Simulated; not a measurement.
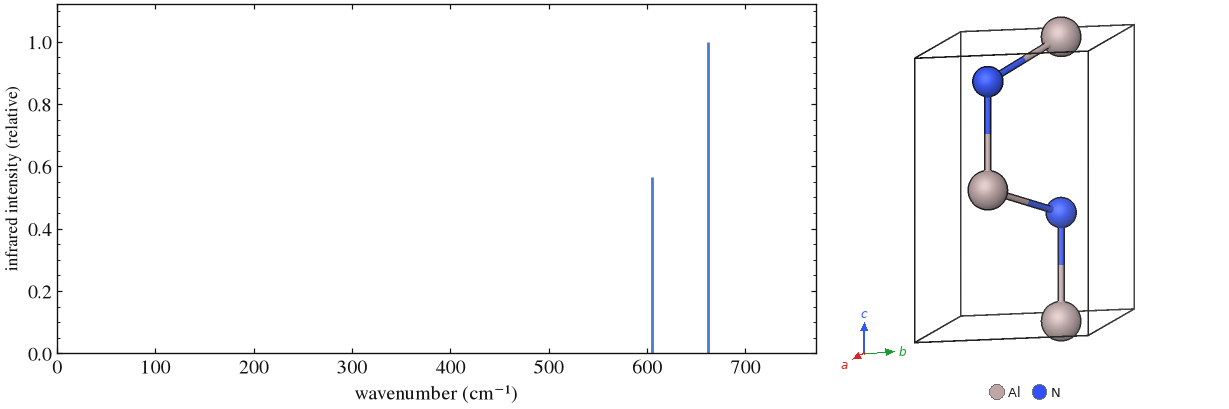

The plot gives the computed infrared spectrum of the zone-centre phonons for AlN, space group P6_3mc (No. 186) (cell built by us, not taken from a database). The spectrum is scaled to its strongest line. These are zero-field (TO) frequencies; inactive modes don't show. The conventional cell is drawn beside the plot.

The given structure:
```
CELL_PARAMETERS angstrom
3.11380 0.00000 0.00000
-1.55690 2.69663 0.00000
0.00000 0.00000 4.98368
ATOMIC_POSITIONS crystal
Al 0.33333 0.66667 0.99651
Al 0.66667 0.33333 0.49651
N 0.33333 0.66667 0.37849
N 0.66667 0.33333 0.87849
```

Calculation: perturbation theory at the zone centre of a relaxed insulator, optical modes (intensities summed over a level), dielectric tensors and Born charges, a negative frequency is imaginary, spin-unpolarised plane waves. Level: PBEsol.

- periodic directions: 3
- potentials: PAW
- wave cutoff: 420 eV
- k mesh: 9×9×4

Which are the strongest infrared lines?

Answer. The strongest infrared line is at 662.2 cm⁻¹, followed by 605.3 (57 % of it).

Note: response not fully shown to be converged on the k mesh.

The computed values:

```tsv
frequency (cm⁻¹)	degeneracy	infrared ((debye/Å)²/amu)
235.0	2	0
541.7	1	0
605.3	1	36.2
650.8	2	0
662.2	2	63.9
712.2	1	0
```

Run time: the PBEsol phonon run behind this took 18 s of wall time on 4 threads of Intel Xeon Platinum 8259CL (Skylake/Cascade Lake), with a peak memory of 0.6 GiB. Command: `dft run input.yaml --threads 4 --pin off --max-ram 7372MiB --backend cpu --events-out ev --progress --plain --runs-dir out`. The host was shared with other jobs. The program was a development build.
